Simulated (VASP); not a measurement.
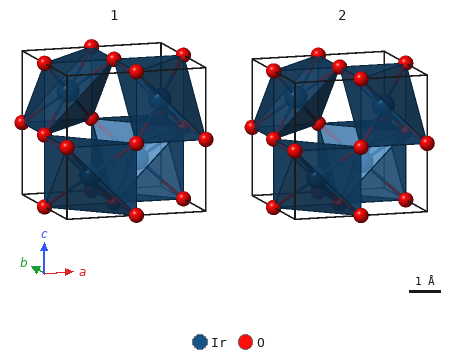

Two geometries of solid Ir2O3 (a generated structure, set up in Pn-3m), drawn at one scale. One is the start of a relaxation, the other its converged end. The picture is a polyhedral view of the cell of the calculation, seen slightly off an axis.

These are results of Kohn-Sham DFT of a periodic cell, PBE, VASP PAW PBE potentials, recommended (VASP), not measurements. (plane-wave cutoff 600 eV; k-point mesh 3 × 3 × 3; occupations gaussian; smearing width 0.15 eV; collinear spin)

Question: Which of the two is the end point?

Answer: Structure 1 is the relaxed one. The run lets cell and atoms move. The energy falls by 222 meV per atom in 3 geometry steps. All forces vanish by symmetry, so only the cell relaxes. Pressure: 54.05 GPa at the start and −0.81 GPa at the end. No atom moves by more than 0.005 Å relative to the cell. Cell: a = b = c 4.586 → 4.821 Å (+5.1 %). Volume +16.2 %. Among the contacts that change: Ir–O 1.986 → 2.088 Å. The space group stays Pn-3m (No. 224). At step 1 the optimiser overshot: the energy rose above the start, and later steps came back. The volume changes by over a tenth within one run on a fixed set of plane waves, so the end point should be relaxed again from the new cell.

Cost: the PBE cell relaxation behind this (10 atoms in its input) took 3.5 min (wall time) on one MPI rank of Intel Xeon Platinum 8488C (Sapphire Rapids). The command was `mpirun -np 1 vasp_std > vasp.out`. The host was shared with other jobs.
